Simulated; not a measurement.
## Energy of W along an even scaling of the cell

System: W (2 atoms in the cell).
Method: DFT, LDA (PW92), plane waves (420 eV) with PAW, scalar-relativistic, no spin polarisation.

The 5 runs differ only in the geometry, by an even scaling of the cell at fixed fractional positions.

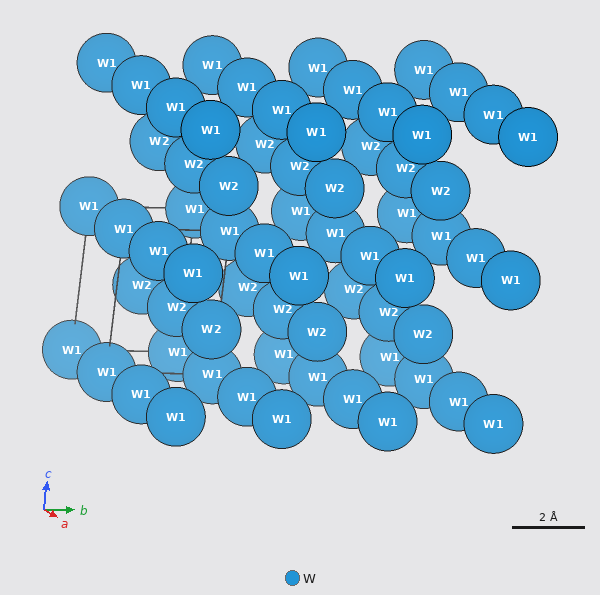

Figure 1. The structure of run 3 (spheres-only view of the reduced cell, repeated 3 × 3 × 2, seen slightly off an axis; atoms are numbered from 1 in the order of the input).

**Input of run 3**
```yaml
crystal:
  lattice:
    - [-1.8788168247, 1.8789941482, 1.3247173369]
    - [1.8789941482, -1.8788168247, 1.3247173369]
    - [3.1577030718, 3.1577030718, -1.3243925686]
  atoms:
    - { symbol: W, position: [2.23358e-05, 0.9999776642, 0.0] }
    - { symbol: W, position: [0.7499776642, 0.2500223358, 0.5] }
hamiltonian:
  xc: lda
  pseudopotentials:
    kind: paw
    paw:
      W: "pseudopotentials/W.paw"
basis:
  ecutwfc: 420
  fft_grid_basis: typed
kpoints:
  mp_grid: { grid: [15, 15, 8], shift: [0, 0, 0] }
magnetization:
  spin_polarized: false
scf:
  occupations: { method: fermi_dirac, width: 0.1 }
  lower_state_search: "off"
output:
  stress: true
```

Lattice vectors (Å) and fractional positions of run 3:
```
  -1.878817    1.878994    1.324717
   1.878994   -1.878817    1.324717
   3.157703    3.157703   -1.324393
W   0.000022  0.999978  0.000000
W   0.749978  0.250022  0.500000
```

Run 2 differs from it as follows:
```diff
-    - [-1.8788168247, 1.8789941482, 1.3247173369]
-    - [1.8789941482, -1.8788168247, 1.3247173369]
-    - [3.1577030718, 3.1577030718, -1.3243925686]
+    - [-1.8534242954, 1.8535992223, 1.3068135566]
+    - [1.8535992223, -1.8534242954, 1.3068135566]
+    - [3.1150261771, 3.1150261771, -1.3064931776]
```

**Results, with one run withheld**

```csv
run,volume per atom (Å³),"free energy per atom, from the lowest run given (meV)",pressure (GPa)
1,13.833,276.12,52.21
2,15.091,?,?
3,15.720,0.00,−0.03
4,16.348,23.35,−11.48
5,17.606,184.29,−28.36
```

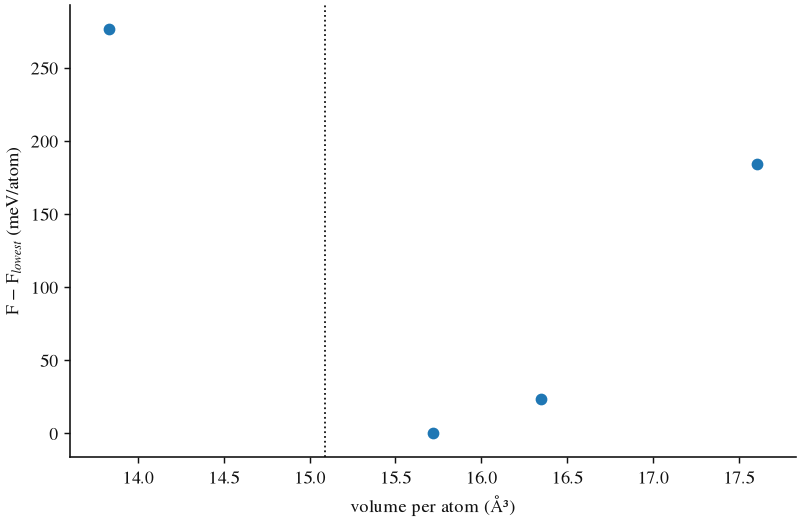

Figure 2. Free energy per atom of the runs given; the dotted line marks run 2.

What should run 2 give?

A quadratic polynomial in V^(−2/3) (the Birch–Murnaghan form), fitted to the 4 runs given, misses them by at most 0.14 meV per atom. With x = V^(−2/3) − 0.15897 Å⁻², it reads F = 0.31678 − 1042.8 x + 1.3715e+06 x² (meV per atom). At run 2 it gives 26.70 meV per atom, and the run itself gives 26.47. The slope of the fit gives a pressure −dF/dV of 14.00 GPa there, and the run prints 13.99 GPa. The fit has its minimum at 15.721 Å³ per atom, where V d²F/dV² gives 315 GPa. Cell shape and fractional positions are held, so this is the stiffness under even scaling; the relaxed bulk modulus wasn't computed.

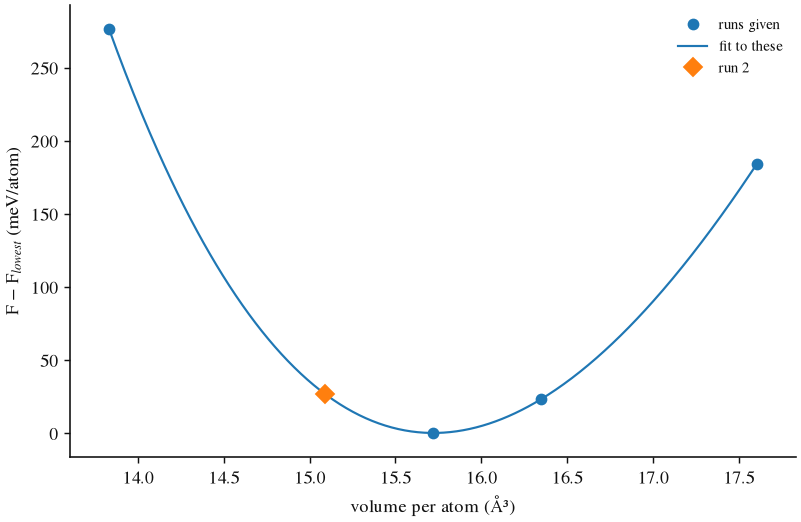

Figure 3. The fit and the withheld run.

**Output, shortened to warnings, some set-up lines, iterations and results (run 2)**
```
Warning: [file] the record states the generating functional pbe (its physics header spells it `PBE`), which answers neither for hamiltonian.xc's functional nor for the lda family's — results may be inconsistent (PPs are generated against a specific XC)
Basis set: ecut = 420 eV, 587 PW (Γ)
Symmetry: 4 space group operations
k-points: 488 of 1800
Initial density: superposition of atomic densities (neutral atoms: chi_scale 0, normalization atom), corrected by the library's trained network
[...]
SCF iter   1: F=—  HF=-20259.068519 eV  |F-HF|=—  |Δ(HF+E_count)|=         —  Δρ=7.22e-3  dr2=8.47e-3  ethr=1.77e-3  ⟨swp⟩=5.1  Hψ=37194  notcnv=0
SCF iter   2: F=—  HF=-20259.067615 eV  |F-HF|=—  |Δ(HF+E_count)|=   9.04e-4  Δρ=4.30e-3  dr2=3.28e-3  ethr=3.03e-5  ⟨swp⟩=1.9  Hψ=13995  notcnv=0
SCF iter   3: F=—  HF=-20259.066764 eV  |F-HF|=—  |Δ(HF+E_count)|=   8.51e-4  Δρ=3.43e-4  dr2=1.77e-5  ethr=1.17e-5  ⟨swp⟩=2.0  Hψ=11824  notcnv=0
SCF iter   4: F=—  HF=-20259.066756 eV  |F-HF|=—  |Δ(HF+E_count)|=   7.32e-6  Δρ=7.58e-5  dr2=1.57e-6  ethr=6.32e-8  ⟨swp⟩=2.0  Hψ=15683  notcnv=0
SCF iter   5: F=-20259.066756 eV  HF=-20259.066756 eV  |F-HF|=2.73e-8  |Δ(HF+E_count)|=   5.83e-7  Δρ=1.49e-5  dr2=4.86e-8  ethr=5.60e-9  ⟨swp⟩=3.0  Hψ=15903  notcnv=0
SCF iter   6: F=-20259.066756 eV  HF=-20259.066756 eV  |F-HF|=8.37e-11  |Δ(HF+E_count)|=   1.08e-8  Δρ=1.92e-6  dr2=5.19e-10  ethr=1.74e-10  ⟨swp⟩=2.2  Hψ=31955  notcnv=0
SCF 1 converged in 6 iterations: F = -20259.066756 eV  dr2 = 5.19e-10
SCF converged after 6 iterations
Free energy (F): -20259.066756 eV
Harris-Foulkes:  -20259.066756 eV  (|F-HF|=8.37e-11)
Internal energy: -20259.031421 eV  (E = F + TS)
E sigma→0 (E₀):  -20259.049088 eV
Entropy (-TS):   -0.035335 eV (-17.667 meV/atom)
Fermi energy:    23.267610 eV
--- Per-component energies (eV) ---
  E_band       = -136.556831
  E_kinetic    = 907.947761
  E_local      = -1156.400159  (includes V_loc(G=0)·N_el)
  E_nonlocal   = 14.214429
  E_hartree    = 419.776897
  E_xc         = -532.306369
  E_vxc        = -480.720564  (∫ρ·V_xc dr)
  E_paw        = -16620.082319  (= ΣΔE_a)
  E_vpaw       = -261.151518  (= ΣTr[D̂ρ^β])
  E_aug_tail   = -0.000113  (compensation charges beyond the density's cutoff)
  E_ewald      = -3292.747854
  E_core_change = 0.566306  (= ΣΔE_core)
  E_smearing   = -0.035335  (= −TS)
  E_closure    = 0.000000  (closes the sum)
  Σ components = -20259.066756   (vs F -20259.066756, Δ=0.00e0)
--- Stress (GPa, compression-positive) ---
       14.115689       0.469950      -0.030552
        0.469950      14.115689      -0.030552
       -0.030552      -0.030552      13.746394
  P = ⅓ Tr σ = 13.9926 GPa (139.926 kbar)
```

The program warns: the PAW datasets were made with another functional. Spin–orbit coupling is left out, which matters for W.

Cost: 5 timed runs behind this (inputs of 2 atoms) took 3 to 3.7 s of wall time each (median 3.5 s), on 2 threads (processor not recorded). The program was a development build.
